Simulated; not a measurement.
# MoS: a changed input and its effect

System: MoS (Pm-3m, 2 atoms in the cell).
Method of the first run: DFT PBEsol, scalar-relativistic, plane waves, PAW, spin-polarised.

The structure was built on a prototype by a generator; it need not be a known phase. Text and figures count atoms from 1; the logs count them from 0 in places.

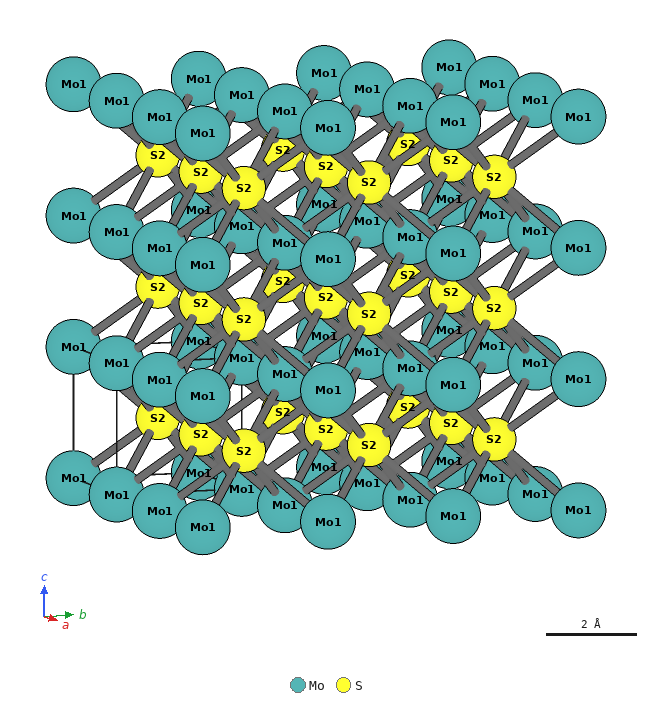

The input geometry (ball-and-stick view of the cell of the calculation, repeated 3 × 3 × 3, seen slightly off an axis; atoms are numbered from 1 in the order of the input). Near neighbours in the crystal (not all of them lie inside the picture): Mo has 8 S at 2.55 Å; S has 8 Mo at 2.55 Å.

**The input, the first run**
```yaml
crystal:
  lattice:
    - [2.9443894706, 0.0, 0.0]
    - [0.0, 2.9443894706, 0.0]
    - [0.0, 0.0, 2.9443894706]
  atoms:
    - { symbol: Mo, position: [0.0, 0.0, 0.0], spin: 0.05 }
    - { symbol: S, position: [0.5, 0.5, 0.5] }
basis:
  ecutwfc: 420
  ecutrho_ratio: 4
kpoints:
  mp_grid: { grid: [10, 10, 10] }
hamiltonian:
  xc: pbesol
scf:
  occupations: { method: gaussian, width: 0.05 }
output:
  forces: true
  stress: true
  eigenvalues: true
  populations: true
magnetization:
  spin_polarized: true
```

Hardware: 4 threads of an Arm (aarch64) CPU, shared host.

**Output, shortened to warnings, some set-up lines, iterations and results (the first run)**
```
WARN: the starting moments were not kept: the SCF closed with an absolute magnetisation of 2.1e-6 μB, where they sum to 0.05 μB in size (1 site). That is at most 0.1 of that sum. Measured as dr2_m measures the in/out step, that magnetisation stands 1.4e-12 eV from none, at or under the dr2_threshold of 1.0e-7 eV: it is no larger than a step whose dr2_m would equal this threshold. The system may …
Basis set: ecut = 420 eV, 485 PW (Γ), exchange–correlation on 40×40×40 points (8 copies of the dense FFT grid, shifted against one another)
Symmetry: 48 space group operations
k-points: 56 of 1000
Initial density: superposition of atomic densities (chi_scale 0.1, normalization cell)
[...]
SCF iter   1: F=—  HF=-5784.026520 eV  |F-HF|=—  |Δ(HF+E_count)|=         —  Δρ=3.92e-2 (↑3.92e-2 ↓3.72e-2)  dr2=1.99e0  dr2_m=4.73e-4  M=0.004 μB ∫|m|=0.005 μB  β_m=0.30  …
SCF iter   2: F=—  HF=-5783.131990 eV  |F-HF|=—  |Δ(HF+E_count)|=   8.95e-1  Δρ=1.56e-2 (↑1.56e-2 ↓1.50e-2)  dr2=1.52e-1  dr2_m=1.66e-4  M=0.009 μB ∫|m|=0.009 μB  β_m=0.34  …
SCF iter   3: F=—  HF=-5783.031426 eV  |F-HF|=—  |Δ(HF+E_count)|=   1.01e-1  Δρ=8.28e-3 (↑8.28e-3 ↓8.14e-3)  dr2=3.39e-2  dr2_m=8.75e-5  M=0.005 μB ∫|m|=0.006 μB  β_m=0.53  …
SCF iter   4: F=—  HF=-5783.024837 eV  |F-HF|=—  |Δ(HF+E_count)|=   6.59e-3  Δρ=1.17e-3 (↑1.17e-3 ↓1.17e-3)  dr2=5.38e-4  dr2_m=8.59e-6  M=0.002 μB ∫|m|=0.002 μB  β_m=0.62  …
SCF iter   5: F=—  HF=-5783.026366 eV  |F-HF|=—  |Δ(HF+E_count)|=   1.53e-3  Δρ=2.98e-4 (↑2.14e-4 ↓2.98e-4)  dr2=1.01e-4  dr2_m=8.48e-7  M=0.001 μB ∫|m|=0.001 μB  β_m=0.81  …
SCF iter   6: F=—  HF=-5783.026524 eV  |F-HF|=—  |Δ(HF+E_count)|=   1.57e-4  Δρ=4.93e-5 (↑2.86e-5 ↓4.93e-5)  dr2=2.24e-6  dr2_m=6.49e-8  M=0.000 μB ∫|m|=0.000 μB  β_m=0.85  …
SCF iter   7: F=—  HF=-5783.026527 eV  |F-HF|=—  |Δ(HF+E_count)|=   3.24e-6  Δρ=9.01e-6 (↑3.74e-6 ↓9.01e-6)  dr2=3.81e-8  dr2_m=5.95e-9  M=0.000 μB ∫|m|=0.000 μB  β_m=0.93  …
SCF iter   8: F=—  HF=-5783.026527 eV  |F-HF|=—  |Δ(HF+E_count)|=   3.11e-8  Δρ=1.93e-6 (↑1.93e-6 ↓1.39e-6)  dr2=4.81e-9  dr2_m=3.13e-11  M=0.000 μB ∫|m|=0.000 μB  β_m=0.96  …
SCF iter   9: F=-5783.026527 eV  HF=-5783.026527 eV  |F-HF|=6.25e-10  |Δ(HF+E_count)|=   1.97e-9  Δρ=6.73e-7 (↑6.73e-7 ↓5.68e-7)  dr2=6.92e-10  dr2_m=1.41e-12  M=0.000 μB …
SCF 1 converged in 9 iterations: F = -5783.026527 eV  dr2 = 6.92e-10
WARN: the starting moments were not kept: the SCF closed with an absolute magnetisation of 2.1e-6 μB, where they sum to 0.05 μB in size (1 site). That is at most 0.1 of that sum. Measured as dr2_m measures the in/out step, that magnetisation stands 1.4e-12 eV from none, at or under the …
SCF converged after 9 iterations
Magnetization: 0.0000 μB (10.0000 up, 10.0000 down)
Absolute magnetization: 0.0000 μB (∫|ρ↑−ρ↓|, with the PAW one-centre terms)
Spin contamination: 0.0000 ħ² per cell (⟨S²⟩ above its minimum at these occupations)
Per-site moments (μB) at R_I (Å): [(1.506189737917447e-6, 1.0518403830721936), (-1.2317151885152777e-7, 1.0518403830721936)]
Free energy (F): -5783.026527 eV
Harris-Foulkes:  -5783.026527 eV  (|F-HF|=6.25e-10)
Internal energy: -5783.024887 eV  (E = F + TS)
E sigma→0 (E₀):  -5783.025707 eV
Entropy (-TS):   -0.001639 eV (-0.820 meV/atom)
Fermi energy:    20.215463 eV
--- Per-component energies (eV) ---
  E_band       = -3.427796
  E_kinetic    = 557.948597
  E_local      = -867.109603  (includes V_loc(G=0)·N_el)
  E_nonlocal   = 174.043987
  E_hartree    = 301.805599
  E_xc         = -282.245011
  E_vxc        = -320.894248  (∫ρ·V_xc dr)
  E_paw        = -3728.695024  (= ΣΔE_a)
  E_vpaw       = -151.028439  (= ΣTr[D̂ρ^β])
[...]
```

For the second run the input was changed thus:
```diff
-    - [2.9443894706, 0.0, 0.0]
-    - [0.0, 2.9443894706, 0.0]
-    - [0.0, 0.0, 2.9443894706]
+    - [3.0238604879, 0.0, 0.0]
+    - [0.0, 3.0238604879, 0.0]
+    - [0.0, 0.0, 3.0238604879]
-    - { symbol: Mo, position: [0.0, 0.0, 0.0], spin: 0.05 }
+    - { symbol: Mo, position: [0.0, 0.0, 0.0], spin: 3.0 }
```

Predict how the results change.

With the same functional and potentials, the second run lies 21.6 meV per atom higher. The pressure goes from 6.35 to −11.52 GPa. The volume per atom goes from 12.76 to 13.82 Å³. The SCF takes 11 iterations against 9. The plane waves at Γ go from 485 to 515.

**Output, shortened to warnings, some set-up lines, iterations and results (the second run)**
```
WARN: the starting moments were not kept: the SCF closed with an absolute magnetisation of 4.1e-7 μB, where they sum to 3 μB in size (1 site). That is at most 0.1 of that sum. Measured as dr2_m measures the in/out step, that magnetisation stands 4.5e-14 eV from none, at or under the dr2_threshold of 1.0e-7 eV: it is no larger than a step whose dr2_m would equal this threshold. The system may hold …
Basis set: ecut = 420 eV, 515 PW (Γ), exchange–correlation on 48×48×48 points (8 copies of the dense FFT grid, shifted against one another)
Symmetry: 48 space group operations
k-points: 56 of 1000
Initial density: superposition of atomic densities (chi_scale 0.1, normalization cell)
[...]
SCF iter   1: F=—  HF=-5784.192751 eV  |F-HF|=—  |Δ(HF+E_count)|=         —  Δρ=1.03e-1 (↑1.03e-1 ↓5.30e-2)  dr2=2.01e0  dr2_m=1.37e0  M=0.524 μB ∫|m|=0.565 μB  β_m=0.30  …
SCF iter   2: F=—  HF=-5783.561393 eV  |F-HF|=—  |Δ(HF+E_count)|=   6.31e-1  Δρ=7.68e-2 (↑7.68e-2 ↓4.29e-2)  dr2=9.14e-1  dr2_m=8.23e-1  M=0.311 μB ∫|m|=0.361 μB  β_m=0.65  …
SCF iter   3: F=—  HF=-5782.981148 eV  |F-HF|=—  |Δ(HF+E_count)|=   5.80e-1  Δρ=5.30e-3 (↑5.30e-3 ↓3.14e-3)  dr2=3.61e-2  dr2_m=5.54e-4  M=0.005 μB ∫|m|=0.024 μB  β_m=0.60  …
SCF iter   4: F=—  HF=-5782.972973 eV  |F-HF|=—  |Δ(HF+E_count)|=   8.17e-3  Δρ=3.31e-3 (↑3.31e-3 ↓2.48e-3)  dr2=9.35e-3  dr2_m=7.07e-4  M=-0.003 μB ∫|m|=0.008 μB  β_m=0.59  …
SCF iter   5: F=—  HF=-5782.981076 eV  |F-HF|=—  |Δ(HF+E_count)|=   8.10e-3  Δρ=1.57e-3 (↑1.05e-3 ↓1.57e-3)  dr2=2.80e-3  dr2_m=5.94e-5  M=0.004 μB ∫|m|=0.010 μB  β_m=0.78  …
SCF iter   6: F=—  HF=-5782.983215 eV  |F-HF|=—  |Δ(HF+E_count)|=   2.14e-3  Δρ=6.03e-4 (↑2.04e-4 ↓6.03e-4)  dr2=2.00e-4  dr2_m=2.52e-5  M=0.003 μB ∫|m|=0.005 μB  β_m=0.89  …
SCF iter   7: F=—  HF=-5782.983341 eV  |F-HF|=—  |Δ(HF+E_count)|=   1.25e-4  Δρ=1.42e-4 (↑6.82e-5 ↓1.42e-4)  dr2=1.34e-5  dr2_m=1.20e-6  M=0.001 μB ∫|m|=0.001 μB  β_m=0.90  …
SCF iter   8: F=—  HF=-5782.983342 eV  |F-HF|=—  |Δ(HF+E_count)|=   9.75e-7  Δρ=2.92e-5 (↑2.92e-5 ↓1.32e-5)  dr2=7.08e-7  dr2_m=3.85e-8  M=0.000 μB ∫|m|=0.000 μB  β_m=0.95  …
SCF iter   9: F=—  HF=-5782.983342 eV  |F-HF|=—  |Δ(HF+E_count)|=   2.37e-8  Δρ=6.03e-6 (↑6.03e-6 ↓2.39e-6)  dr2=2.09e-8  dr2_m=2.71e-9  M=0.000 μB ∫|m|=0.000 μB  β_m=0.98  …
SCF iter  10: F=—  HF=-5782.983342 eV  |F-HF|=—  |Δ(HF+E_count)|=  5.95e-10  Δρ=4.22e-7 (↑4.22e-7 ↓2.79e-7)  dr2=1.69e-10  dr2_m=9.52e-12  M=0.000 μB ∫|m|=0.000 μB  β_m=0.98  …
SCF iter  11: F=-5782.983342 eV  HF=-5782.983342 eV  |F-HF|=1.82e-12  |Δ(HF+E_count)|=  3.27e-11  Δρ=3.61e-8 (↑2.87e-8 ↓3.61e-8)  dr2=4.59e-13  dr2_m=1.69e-13  M=0.000 μB …
SCF 1 converged in 11 iterations: F = -5782.983342 eV  dr2 = 4.59e-13
WARN: the starting moments were not kept: the SCF closed with an absolute magnetisation of 4.1e-7 μB, where they sum to 3 μB in size (1 site). That is at most 0.1 of that sum. Measured as dr2_m measures the in/out step, that magnetisation stands 4.5e-14 eV from none, at or under the dr2_threshold …
SCF converged after 11 iterations
Magnetization: 0.0000 μB (10.0000 up, 10.0000 down)
Absolute magnetization: 0.0000 μB (∫|ρ↑−ρ↓|, with the PAW one-centre terms)
Spin contamination: 0.0000 ħ² per cell (⟨S²⟩ above its minimum at these occupations)
Per-site moments (μB) at R_I (Å): [(2.2557593473759984e-7, 1.0802302500088306), (8.450838586515193e-8, 1.0802302500088306)]
Free energy (F): -5782.983342 eV
Harris-Foulkes:  -5782.983342 eV  (|F-HF|=1.82e-12)
Internal energy: -5782.981811 eV  (E = F + TS)
E sigma→0 (E₀):  -5782.982576 eV
Entropy (-TS):   -0.001531 eV (-0.765 meV/atom)
Fermi energy:    18.360673 eV
--- Per-component energies (eV) ---
  E_band       = -36.246819
  E_kinetic    = 551.862889
  E_local      = -931.648925  (includes V_loc(G=0)·N_el)
  E_nonlocal   = 173.846768
  E_hartree    = 319.062068
  E_xc         = -279.973397
  E_vxc        = -317.889928  (∫ρ·V_xc dr)
  E_paw        = -3728.318395  (= ΣΔE_a)
  E_vpaw       = -150.541777  (= ΣTr[D̂ρ^β])
[...]
```

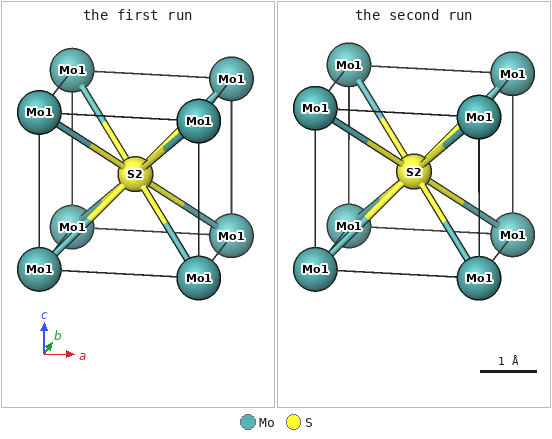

The two input geometries at one scale (ball-and-stick view of the cell of the calculation, seen slightly off an axis). No atom moves by more than 0.005 Å relative to the cell. Cell: a = b = c 2.944 → 3.024 Å (+2.7 %). Volume +8.3 %. Among the contacts that change: Mo1–S2 2.550 → 2.619 Å.

**The two runs side by side**

```csv
quantity,the first run,the second run
outcome,converged,converged
free energy per atom (eV),−2891.5133,−2891.4917
"energy per atom, smearing taken to zero (eV)",−2891.5129,−2891.4913
gap on the mesh (eV),0.00,0.00
net moment of the cell (μB),0.00,0.00
absolute moment of the cell (μB),0.00,0.00
pressure (GPa),6.35,−11.52
volume per atom (Å³),12.76,13.82
largest force (eV/Å),0.000,0.000
SCF iterations,9,11
irreducible k-points,56,56
plane waves at Γ,485,515
wall time (shared host),1.9 s,2.4 s
```

For both runs: Warnings: starting moments were lost or changed. For the first run: The cell is under a pressure of 6.3 GPa at this level, so it is not at its volume of zero pressure. For the second run: The cell is under a tension of 11.5 GPa at this level, so it is not at its volume of zero pressure.
